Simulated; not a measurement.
# What a change does: single-point calculation on NiGe$_{3}$

System: NiGe$_{3}$ (Fm-3m, 4 atoms in the cell).
Method of the first run: DFT PBEsol, scalar-relativistic, plane waves, PAW, spin-polarised.

The structure was built on a prototype by a generator; it need not be a known phase. Text and figures count atoms from 1; the logs count them from 0 in places.

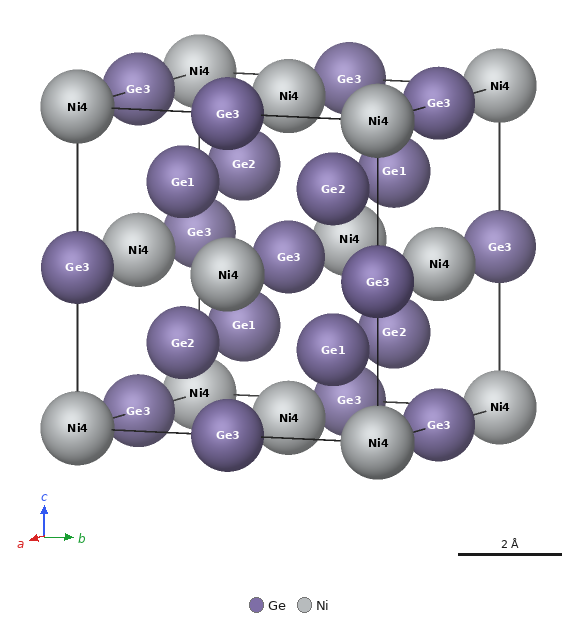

**Figure 1.** The structure as given in the input (spheres-only view of the cell 4 times as large as that of the calculation, set on its symmetry axes, seen slightly off an axis; atoms are numbered from 1 in the order of the input). An atom can appear more than once, as a periodic image.

**The input, the first run**
```yaml
crystal:
  lattice:
    - [0.0, 3.1530310228, 3.1530310228]
    - [3.1530310228, 0.0, 3.1530310228]
    - [3.1530310228, 3.1530310228, 0.0]
  atoms:
    - { symbol: Ge, position: [0.25, 0.25, 0.25] }
    - { symbol: Ge, position: [0.75, 0.75, 0.75] }
    - { symbol: Ge, position: [0.5, 0.5, 0.5] }
    - { symbol: Ni, position: [0.0, 0.0, 0.0], spin: 2.5 }
basis:
  ecutwfc: 420
kpoints:
  mp_grid: { grid: [12, 12, 12] }
hamiltonian:
  xc: pbesol
scf:
  occupations: { method: gaussian, width: 0.1 }
  lower_state_search: "off"
output:
  forces: true
  stress: true
  eigenvalues: true
  populations: true
magnetization:
  spin_polarized: true
```

Launched with:
```bash
dft run input.yaml --threads 1 --pin off --max-ram 2560MiB --backend cpu --events-out ev --progress --plain --runs-dir out
```

Hardware: 1 thread of Arm Neoverse V1, 24 GiB of memory available, shared host.

**Output, shortened to warnings, some set-up lines, iterations and results (the first run)**
```
WARN: the starting moments were not kept: the SCF closed with an absolute magnetisation of 1.2e-6 μB, where they sum to 2.5 μB in size (1 site). That is at most 0.1 of that sum. Measured as dr2_m measures the in/out step, that magnetisation stands 2.6e-13 eV from none, at or under the dr2_threshold of 1.0e-7 eV: it is no larger than a step whose dr2_m would equal this threshold. The system may …
Basis set: ecut = 420 eV, 1243 PW (Γ), exchange–correlation on 60×60×60 points (8 copies of the dense FFT grid, shifted against one another)
Symmetry: 48 space group operations
k-points: 72 of 1728
Initial density: superposition of atomic densities (chi_scale 0.1, normalization cell)
[...]
SCF iter   1: F=—  HF=-18564.937863 eV  |F-HF|=—  |Δ(HF+E_count)|=         —  Δρ=1.92e-1 (↑5.12e-2 ↓1.92e-1)  dr2=1.21e1  dr2_m=8.32e0  M=0.298 μB ∫|m|=0.411 μB  β_m=0.30  …
SCF iter   2: F=—  HF=-18564.527775 eV  |F-HF|=—  |Δ(HF+E_count)|=   4.10e-1  Δρ=9.07e-2 (↑9.07e-2 ↓1.95e-2)  dr2=2.18e0  dr2_m=1.48e0  M=0.777 μB ∫|m|=1.018 μB  β_m=0.30  …
SCF iter   3: F=—  HF=-18564.429856 eV  |F-HF|=—  |Δ(HF+E_count)|=   9.79e-2  Δρ=8.83e-2 (↑4.25e-2 ↓8.83e-2)  dr2=2.01e0  dr2_m=2.41e0  M=0.316 μB ∫|m|=0.516 μB  β_m=0.30  …
SCF iter   4: F=—  HF=-18565.703519 eV  |F-HF|=—  |Δ(HF+E_count)|=    1.27e0  Δρ=1.21e-1 (↑1.10e-1 ↓1.21e-1)  dr2=2.88e1  dr2_m=1.88e-2  M=1.117 μB ∫|m|=1.387 μB  β_m=1.00  …
SCF iter   5: F=—  HF=-18564.328500 eV  |F-HF|=—  |Δ(HF+E_count)|=    1.38e0  Δρ=6.62e-2 (↑3.47e-2 ↓6.62e-2)  dr2=6.34e-1  dr2_m=1.46e0  M=0.293 μB ∫|m|=0.563 μB  β_m=0.30  …
[... 11 lines ...]
SCF iter  17: F=—  HF=-18564.472699 eV  |F-HF|=—  |Δ(HF+E_count)|=   6.78e-7  Δρ=1.94e-5 (↑1.94e-5 ↓9.79e-6)  dr2=4.45e-7  dr2_m=2.15e-8  M=-0.000 μB ∫|m|=0.000 μB  β_m=0.73  …
SCF iter  18: F=-18564.472699 eV  HF=-18564.472699 eV  |F-HF|=1.30e-8  |Δ(HF+E_count)|=   9.87e-8  Δρ=7.79e-6 (↑7.79e-6 ↓2.73e-6)  dr2=2.04e-8  dr2_m=1.55e-8  M=-0.000 μB …
SCF iter  19: F=-18564.472699 eV  HF=-18564.472699 eV  |F-HF|=3.61e-9  |Δ(HF+E_count)|=   4.69e-9  Δρ=1.64e-6 (↑9.48e-7 ↓1.64e-6)  dr2=3.72e-9  dr2_m=1.08e-10  M=-0.000 μB …
SCF iter  20: F=-18564.472699 eV  HF=-18564.472699 eV  |F-HF|=1.13e-10  |Δ(HF+E_count)|=  1.56e-10  Δρ=2.19e-7 (↑1.96e-7 ↓2.19e-7)  dr2=9.52e-11  dr2_m=8.84e-13  M=-0.000 μB …
SCF 1 converged in 20 iterations: F = -18564.472699 eV  dr2 = 9.52e-11
SCF converged after 20 iterations
Magnetization: -0.0000 μB (30.0000 up, 30.0000 down)
Absolute magnetization: 0.0000 μB (∫|ρ↑−ρ↓|, with the PAW one-centre terms)
Spin contamination: 0.0000 ħ² per cell (⟨S²⟩ above its minimum at these occupations)
Per-site moments (μB) at R_I (Å): [(-1.692848809034062e-7, 1.126374547924408), (-1.6928488081711411e-7, 1.1263745479244078), (-1.6403253909108073e-7, 1.1263745479244078), (2.4344053829346955e-7, 1.126374547924408)]
Free energy (F): -18564.472699 eV
Harris-Foulkes:  -18564.472699 eV  (|F-HF|=1.13e-10)
Internal energy: -18564.460048 eV  (E = F + TS)
E sigma→0 (E₀):  -18564.466373 eV
Entropy (-TS):   -0.012652 eV (-3.163 meV/atom)
Fermi energy:    13.380322 eV
--- Per-component energies (eV) ---
  E_band       = -612.456864
  E_kinetic    = 618.867393
  E_local      = -10061.015198  (includes V_loc(G=0)·N_el)
  E_nonlocal   = 1896.297149
  E_hartree    = 4348.001651
  E_xc         = -310.513713
  E_vxc        = -304.584508  (∫ρ·V_xc dr)
  E_paw        = -7529.492654  (= ΣΔE_a)
  E_vpaw       = -1458.025615  (= ΣTr[D̂ρ^β])
  E_aug_tail   = 0.001091  (compensation charges beyond the density's cutoff)
  E_ewald      = -7529.556864
  E_core_change = 2.951098  (= ΣΔE_core)
  E_smearing   = -0.012652  (= −TS)
  E_closure    = -0.000000  (closes the sum)
  Σ components = -18564.472699   (vs F -18564.472699, Δ=0.00e0)
--- Forces (eV/Å), atoms counted from 1 ---
  atom   1  Ge    -0.00000000     0.00000000     0.00000000
  atom   2  Ge    -0.00000000    -0.00000000     0.00000000
  atom   3  Ge     0.00000000    -0.00000000     0.00000000
  atom   4  Ni    -0.00000000     0.00000000    -0.00000000
  max |Σ_I F_I| component: 8.33e-17 eV/Å
--- Stress (GPa, compression-positive) ---
       -0.002037      -0.000000       0.000000
        0.000000      -0.002037      -0.000000
        0.000000       0.000000      -0.002037
  P = ⅓ Tr σ = -0.0020 GPa (-0.020 kbar)
--- Löwdin populations: 4 sites ---
  site symbol       q [e]    m [muB]
     0     Ge     14.1144    -0.0000
     1     Ge     14.1144    -0.0000
     2     Ge     14.0190    -0.0000
     3     Ni     17.4792     0.0000
  spilling = 0.004551 (of n_electrons = 60.000000)
```

The input of the second run differs as follows (lines with − go, lines with + come):
```diff
-  ecutwfc: 420
+  ecutwfc: 500
-  xc: pbesol
+  xc: r2scan
```

Predict how the results change.

The total energies belong to different methods, so their difference says nothing on which is more stable or more accurate. The pressure goes from 0.00 to 1.65 GPa. The functional changes from PBEsol to r2SCAN. The SCF takes 30 iterations against 20. The plane waves at Γ go from 1243 to 1639. On the same kind of shared host the second run took about 3.6 times as long.

**Output, shortened to warnings, some set-up lines, iterations and results (the second run)**
```
WARN: the starting moments were not kept: the SCF closed with an absolute magnetisation of 5.7e-5 μB, where they sum to 2.5 μB in size (1 site). That is at most 0.1 of that sum. Measured as dr2_m measures the in/out step, that magnetisation stands 5.8e-9 eV from none, at or under the dr2_threshold of 1.0e-7 eV: it is no larger than a step whose dr2_m would equal this threshold. The system may …
Basis set: ecut = 500 eV, 1639 PW (Γ), exchange–correlation on 144×144×144 points (64 copies of the dense FFT grid, shifted against one another)
Symmetry: 48 space group operations
k-points: 72 of 1728
Initial density: superposition of atomic densities (chi_scale 0.1, normalization cell)
[...]
SCF iter   1: F=-18741.168544 eV  HF=-18752.405952 eV  |F-HF|=1.12e1  |Δ(HF+E_count)|=         —  Δρ=1.96e-1 (↑4.01e-2 ↓1.96e-1)  dr2=1.42e1  dr2_τ=8.70e-2  dr2_m=7.75e0  …
SCF iter   2: F=-18750.407400 eV  HF=-18751.803764 eV  |F-HF|=1.40e0  |Δ(HF+E_count)|=   6.02e-1  Δρ=7.34e-2 (↑7.34e-2 ↓2.02e-2)  dr2=1.19e0  dr2_τ=1.62e-2  dr2_m=1.08e0  …
SCF iter   3: F=-18750.440132 eV  HF=-18751.862914 eV  |F-HF|=1.42e0  |Δ(HF+E_count)|=   5.91e-2  Δρ=8.56e-2 (↑3.49e-2 ↓8.56e-2)  dr2=2.13e0  dr2_τ=1.37e-2  dr2_m=2.04e0  …
SCF iter   4: F=-18738.985866 eV  HF=-18752.538815 eV  |F-HF|=1.36e1  |Δ(HF+E_count)|=   6.76e-1  Δρ=9.47e-2 (↑8.21e-2 ↓9.47e-2)  dr2=1.58e1  dr2_τ=2.70e-2  dr2_m=2.62e-2  …
SCF iter   5: F=-18751.742033 eV  HF=-18751.723686 eV  |F-HF|=1.83e-2  |Δ(HF+E_count)|=   8.15e-1  Δρ=4.33e-2 (↑4.33e-2 ↓2.08e-2)  dr2=2.30e-1  dr2_τ=9.89e-3  dr2_m=5.86e-1  …
[... 21 lines ...]
SCF iter  27: F=-18752.000668 eV  HF=-18752.000668 eV  |F-HF|=2.17e-7  |Δ(HF+E_count)|=   3.78e-7  Δρ=1.02e-5 (↑1.02e-5 ↓1.05e-6)  dr2=4.98e-8  dr2_τ=6.52e-11  dr2_m=1.46e-8  …
SCF iter  28: F=-18752.000668 eV  HF=-18752.000668 eV  |F-HF|=1.45e-8  |Δ(HF+E_count)|=   3.43e-7  Δρ=2.13e-6 (↑1.05e-6 ↓2.13e-6)  dr2=2.36e-9  dr2_τ=8.95e-12  dr2_m=1.21e-9  …
SCF iter  29: F=-18752.000668 eV  HF=-18752.000668 eV  |F-HF|=3.83e-8  |Δ(HF+E_count)|=   5.60e-8  Δρ=4.75e-6 (↑1.99e-6 ↓4.75e-6)  dr2=3.82e-9  dr2_τ=2.26e-11  dr2_m=6.49e-9  …
SCF iter  30: F=-18752.000668 eV  HF=-18752.000668 eV  |F-HF|=8.22e-10  |Δ(HF+E_count)|=   7.54e-8  Δρ=9.03e-7 (↑3.88e-7 ↓9.03e-7)  dr2=8.31e-10  dr2_τ=1.47e-12  …
SCF 1 converged in 30 iterations: F = -18752.000668 eV  dr2 = 8.31e-10
this state was not tested for a lower state beside it, because the mixer in use, unlike msr1, does not test its closes by its own steps (another_mixer; see scf.mixing.algorithm and scf.lower_state_search)
SCF converged after 30 iterations
Magnetization: 0.0000 μB (30.0000 up, 30.0000 down)
Absolute magnetization: 0.0001 μB (∫|ρ↑−ρ↓|, with the PAW one-centre terms)
Spin contamination: 0.0000 ħ² per cell (⟨S²⟩ above its minimum at these occupations)
Per-site moments (μB) at R_I (Å): [(-1.3860527555143023e-6, 1.126374547924408), (-1.386052755553342e-6, 1.1263745479244078), (1.846788708444763e-6, 1.1263745479244078), (4.323069549670847e-5, 1.126374547924408)]
Free energy (F): -18752.000668 eV
Harris-Foulkes:  -18752.000668 eV  (|F-HF|=8.22e-10)
Internal energy: -18751.989099 eV  (E = F + TS)
E sigma→0 (E₀):  -18751.994884 eV
Entropy (-TS):   -0.011569 eV (-2.892 meV/atom)
Fermi energy:    13.450573 eV
--- Per-component energies (eV) ---
  E_band       = -657.672568
  E_kinetic    = 617.010752
  E_local      = -10071.712225  (includes V_loc(G=0)·N_el)
  E_nonlocal   = 1901.377907
  E_hartree    = 4365.584846
  E_xc         = -285.831158
  E_vxc        = -321.294231  (∫ρ·V_xc dr)
  E_paw        = -7745.305270  (= ΣΔE_a)
  E_vpaw       = -1534.907934  (= ΣTr[D̂ρ^β])
  E_aug_tail   = 0.000278  (compensation charges beyond the density's cutoff)
  E_vtau       = 20.685365  (kinetic-family band-sum trace: ∫τ·v_τ [+ j·A + Jᵃ·Aᵃ] dr)
  E_ewald      = -7529.556864
  E_core_change = -3.557366  (= ΣΔE_core)
  E_smearing   = -0.011569  (= −TS)
  E_closure    = 0.000000  (closes the sum)
  Σ components = -18752.000668   (vs F -18752.000668, Δ=0.00e0)
--- Forces (eV/Å), atoms counted from 1 ---
  atom   1  Ge     0.00000000    -0.00000000     0.00000000
  atom   2  Ge    -0.00000000    -0.00000000     0.00000000
  atom   3  Ge     0.00000000    -0.00000000    -0.00000000
  atom   4  Ni    -0.00000000     0.00000000    -0.00000000
  max |Σ_I F_I| component: 2.78e-17 eV/Å
--- Stress (GPa, compression-positive) ---
        1.646828       0.000000       0.000000
        0.000000       1.646828       0.000000
        0.000000       0.000000       1.646828
  P = ⅓ Tr σ = 1.6468 GPa (16.468 kbar)
--- Löwdin populations: 4 sites ---
  site symbol       q [e]    m [muB]
     0     Ge     14.1223    -0.0000
     1     Ge     14.1223    -0.0000
     2     Ge     14.0192     0.0000
     3     Ni     17.4709     0.0000
  spilling = 0.004423 (of n_electrons = 60.000000)
```

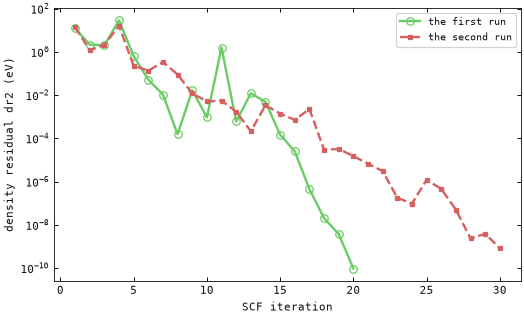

**Figure 2.** Convergence of the two runs: density residual dr2 against the SCF iteration. The first run takes 20 iterations in all, and the second run takes 30.

**The two runs side by side**

| quantity | the first run | the second run |
| --- | --- | --- |
| outcome | converged | converged |
| free energy per atom (eV) | −4641.1182 | −4688.0002 |
| energy per atom, smearing taken to zero (eV) | −4641.1166 | −4687.9987 |
| gap on the mesh (eV) | 0.00 | 0.00 |
| net moment of the cell (μB) | 0.00 | 0.00 |
| absolute moment of the cell (μB) | 0.00 | 0.00 |
| pressure (GPa) | 0.00 | 1.65 |
| largest force (eV/Å) | 0.000 | 0.000 |
| SCF iterations | 20 | 30 |
| irreducible k-points | 72 | 72 |
| plane waves at Γ | 1243 | 1639 |
| wall time (shared host) | 47 s | 2.9 min |

For the first run: Warnings: starting moments were lost or changed. For the second run: The electronic state found may not be the lowest one. Warnings: starting moments were lost or changed; no lower state was ruled out.
